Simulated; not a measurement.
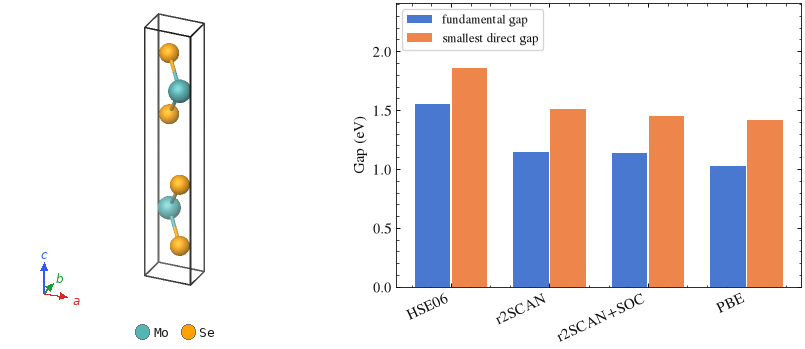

Gaps of MoSe2, space group P6_3/mmc (No. 194), 6 atoms in the cell, 2H (MoS2) bulk type, uniaxial (z) strain +3.0%, at several levels of theory on one cell (plane waves and PAW; edges over the mesh and the special points).

How does the gap depend on the level, and does its kind change?

In rising order: PBE 1.03 eV, r2SCAN+SOC 1.13 eV, r2SCAN 1.15 eV and HSE06 1.55 eV. It is indirect at every level.

Run times: 4 timed runs behind this (inputs of 6 atoms) needed 5.2 to 58 s of wall time each, on 2 threads of AMD EPYC 7R13 (Zen 3), plus one NVIDIA H100 GPU for 2 of the runs. The hosts were shared, and the program was a development build.
